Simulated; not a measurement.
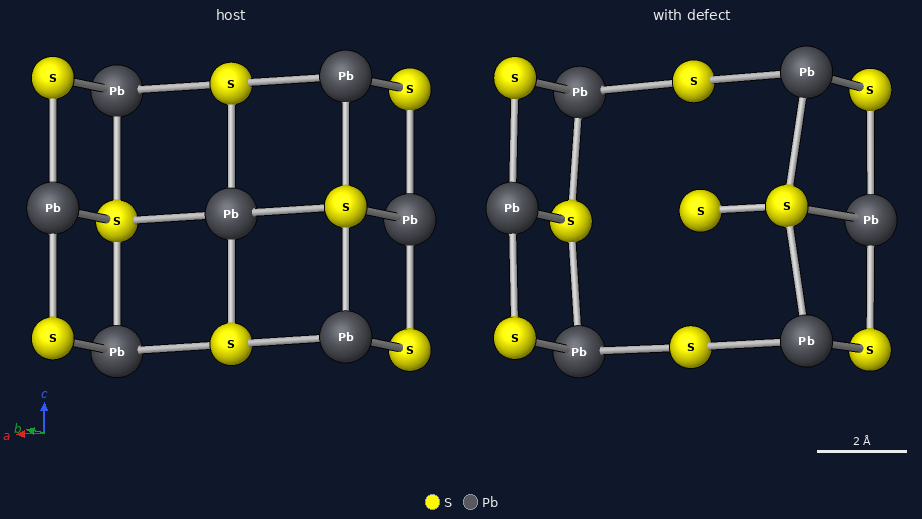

Left: perfect PbS. Right: the same region with one point defect, after relaxing the atoms in a supercell of 64 sites. The picture is a ball-and-stick view of the atoms within 5.4 Å of one point, in a slice 4.2 Å thick across the line of sight, seen from a free direction.

Method: DFT, PBEsol, PAW, plane waves. (plane-wave cutoff 420 eV; k-point mesh 1 × 1 × 1; mesh shifted by (0.25, 0.25, 0.25); collinear spin) Fermi-Dirac smearing of 0.01 eV. A uniform background neutralises the charged cell. The axes drawn are those of the host's conventional cell.

> Which defect is it?

A lead atom is replaced by sulfur.

The charge state of the cell is +2.

> How does the lattice respond?

In the host the Pb atom has 6 S at 2.95 Å; the S atom ends with 2 S at 2.05 Å. Of the host's atoms, a sulfur atom moves furthest from its site, by 0.47 Å. The S atom itself moves about 0.69 Å from where it was put, the exact value depending on how a shift of the host is counted. The cell ends without a net magnetic moment.

Limits of the set-up: the cell is charged, on a uniform background, and energies carry no finite-size correction.

The PBEsol relaxation behind this (64 atoms in its input) took 14 s (wall time) on one NVIDIA GB200 GPU, with 8 threads of Arm Neoverse V2. Command: `dft run in.yaml --threads 8 --pin off --max-ram 118750MiB --runs-dir r --events-out ev --progress --plain --backend cuda --devices 0, --max-vram 170GiB`. The machine was shared, so the time is rough. The program was a development build.
